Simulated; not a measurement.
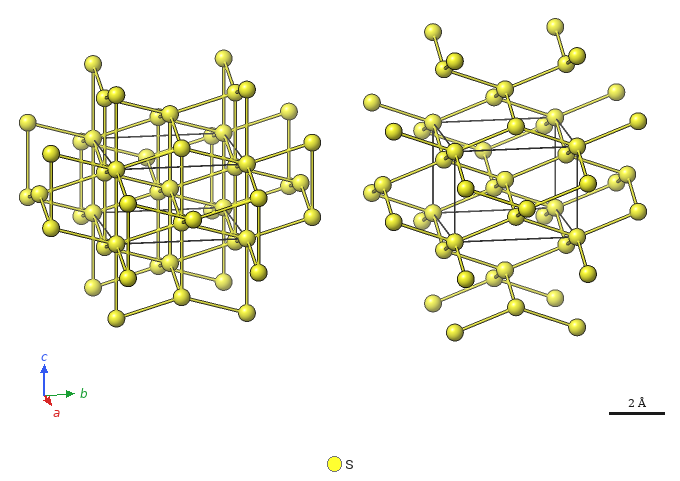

Two geometries of a crystal of S (built on the beta-tin_141 type), drawn at one scale. One is the start of a relaxation, the other its converged end. The picture is a ball-and-stick view of the conventional cell (2 times the calculation's cell), seen slightly off an axis. Lengths and directions refer to the drawn axes.

Method: DFT PBEsol, scalar-relativistic, plane waves, PAW. (plane-wave cutoff 420 eV; k-point mesh 22 × 22 × 22; occupations gaussian; smearing width 0.1 eV; no spin polarisation; cell and atoms relaxed; force threshold 0.01 eV/Å; at most 80 steps)

Question: Which geometry has the lower energy?

Answer: The right one is the relaxed one. Case: beta-tin type (I4_1/amd, No. 141). No atom moves by more than 0.005 Å relative to the cell. Cell: a = b 4.879 → 4.567 Å (−6.4 %), c 2.821 → 3.425 Å (+21.4 %). Volume +6.4 %. Near-neighbour distances that change, for instance: S–S 2.821 → 3.425 Å, S–S 2.539 → 2.439 Å. Bond angles that change, for instance: S–S–S 147.8° → 138.9°, S–S–S 94.4° → 97.1°. The space group stays I4_1/amd (No. 141). After 9 accepted moves (11 points after the start) the energy has fallen by 0.378 eV per cell of the calculation. All forces vanish by symmetry, so only the cell relaxes. Pressure: −0.36 GPa at the start and 0.00 GPa at the end. At 2 points the geometry stayed and the basis and grid were re-selected for the new cell (energy shift of 6.0 meV per cell of the calculation at most each time).

A run of the PBEsol cell relaxation behind this (2 atoms in its input) needed 2.9 min on one thread (processor not recorded). The program was a development build.
